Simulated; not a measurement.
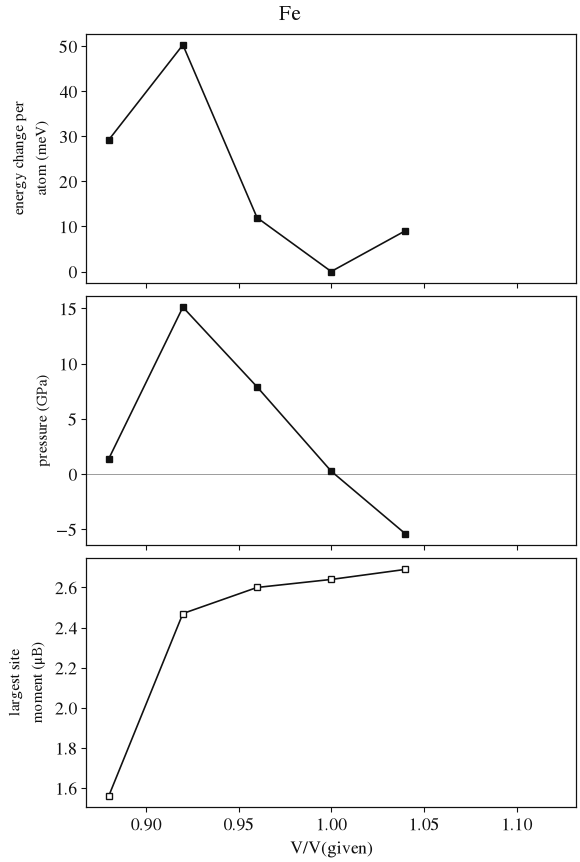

The picture above shows the energy change per atom, pressure and largest site moment against V/V(given) for Fe, space group P6_3/mmc (No. 194).

The given structure:
```yaml
crystal:
  lattice:
    - [2.54726, 0.00000, 0.00000]
    - [-1.27363, 2.20599, 0.00000]
    - [0.00000, 0.00000, 8.74415]
  atoms:
    - { symbol: Fe, position: [0.00000, 0.00000, 0.00000] }
    - { symbol: Fe, position: [0.00000, 0.00000, 0.50000] }
    - { symbol: Fe, position: [0.33333, 0.66667, 0.25000] }
    - { symbol: Fe, position: [0.66667, 0.33333, 0.75000] }
```

Computed with an electronic-structure code: plane-wave DFT, scalar-relativistic PAW made under PBE with cores redone for the functional, no dispersion; the given relaxed cell is scaled uniformly, energy at zero smearing counts from the unscaled cell, pressure at the given Fermi-Dirac smearing is positive in compression. Level: revPBE, spin-polarised.

- wave cutoff: 420 eV
- smearing width: 0.05 eV
- k mesh: 16×16×4

V(given) is 12.28 Å³/atom.

The points at V/V(given) 1.08 and 1.12 are left out of the plot. What values does the calculation give there?

```tsv
V/V(given)	energy change per atom (meV)	pressure (GPa)	largest site moment (μB)
1.08	32.33	-9.26	2.76
1.12	65.58	-12.49	2.82
```

Caveats: search for a lower magnetic state is off.

Cost: 7 timed runs behind this (revPBE equation of state; inputs of 4 atoms) took 6.7 to 79 s of wall time each (median 12 s), on 2 threads (processor not recorded). The program was a development build.
